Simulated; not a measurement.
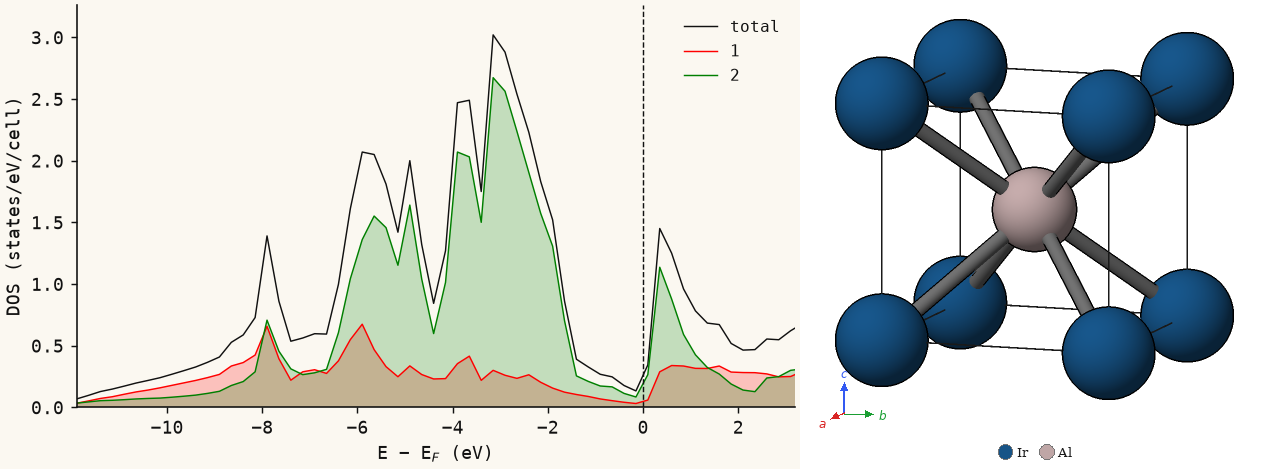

Density of states, beside the structure. Energies are counted from the Fermi level. The partial curves are projected on Löwdin-orthogonalised atomic shells.

Structure: AlIr, space group Pm-3m (No. 221), 2 atoms in the cell, a structure borrowed from another compound; a = 3.00 Å, b = 3.00 Å, c = 3.00 Å, α = 90.00°, β = 90.00°, γ = 90.00°.

Level of theory: DFT with PBE, PAW plane waves, no spin polarisation, 11×11×11 k mesh, Gaussian smearing of 0.019 eV.

Q: The numbered curves are projections. Which is which? The candidates: Al, Ir.

A: 1 is Al; 2 is Ir.

Q: What is the density of states at the Fermi level?

A: It is a metal. The density of states at the Fermi level isn't well fixed here: it changes fast, and within 0.3 eV it runs from 0.13 to 1.2 per eV and cell.

The structure was built from a prototype or by substitution, so it need not be a known phase. Spin-orbit coupling is left out, which matters for Ir.

Run time: the run behind this (2 atoms in its input) needed 12 s of wall time on one thread (processor not recorded). The program was a development build.
